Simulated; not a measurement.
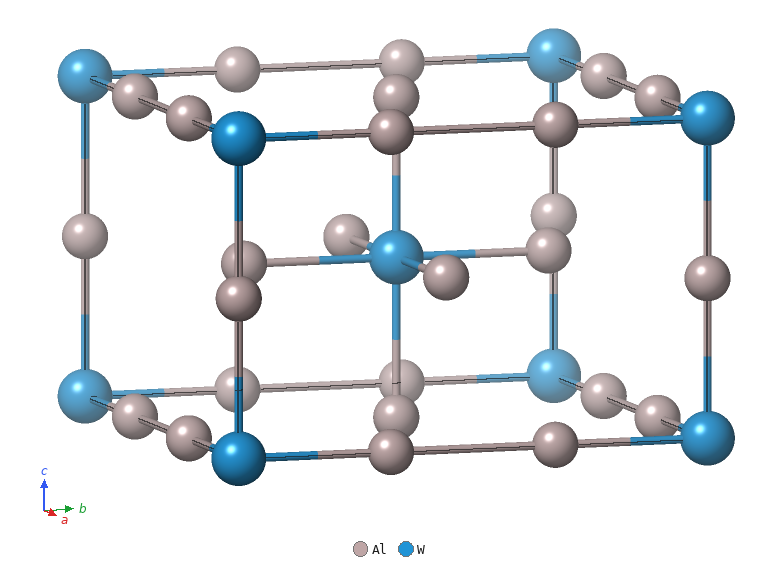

View slightly off an axis, drawn as a ball-and-stick model. The parallelepiped is the conventional unit cell. Cell: a = 7.56 Å, b = 7.56 Å, c = 4.95 Å, α = 90.00°, β = 90.00°, γ = 90.00°.

The initial geometry was a random cell made by a generator, so it need not be a real form of the compound. Earlier steps of the study, as a rule a relaxation of our own, may have changed the cell and positions, so they can lie some per cent off the listed ones. The program was used for an electronic-structure calculation on it.

> Give a description of the structure.

Formula: Al$_{5}$W. The symmetry is that of I4/mmm (No. 139), on a body-centred tetragonal lattice. Counting shared atoms by their share gives 10 Al, 2 W, or 12 atoms. W is linked to six Al in an octahedral arrangement at about 2.5 Å. Al takes two kinds of site: 8i with one Al and one W in a nearly linear arrangement (about 2.6 Å to Al, 2.5 Å to W); 2b with two W in a linear arrangement at about 2.5 Å. The bonds build a three-dimensional framework.

The numbers come from an electronic-structure code, DFT PBE, scalar-relativistic, plane waves, PAW, using plane-wave cutoff 420 eV, k-points about 0.15 Å⁻¹ apart, Gaussian smearing of 0.1 eV, no spin polarisation.

> What does the calculation say: metal or gapped?

No gap: in this calculation bands cross the Fermi level.

> What net charge does each kind of atom have (Bader)?

Al +0.53 to +1.17 e; W -3.28 e.

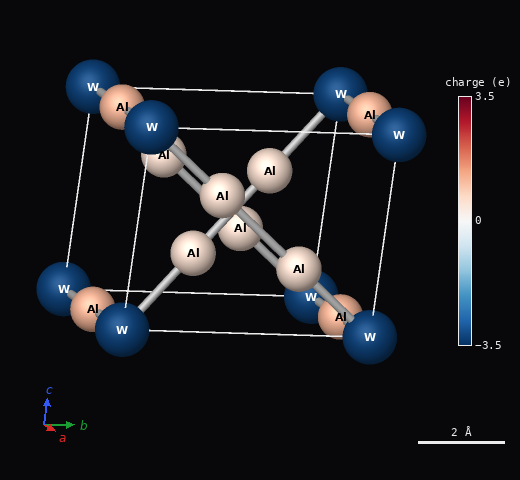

The atoms coloured by those charges. The run's cell of 6 atoms is drawn in a reduced setting, so axes and origin can differ from the first picture.

> Are forces and stress small enough to call this relaxed?

Yes. All forces vanish to within 0.01 eV/Å. The pressure is 0.0 GPa, close to zero.

Timing: the PBE single point behind this (6 atoms in its input) took 3 min on one thread of Intel Xeon Platinum 8259CL (Skylake/Cascade Lake), with a peak memory of 0.75 GiB. Command: `dft run input.yaml --threads 1 --pin off --max-ram 2560MiB --backend cpu --events-out ev --progress --plain --runs-dir out`. The host was shared, and the program was a development build.
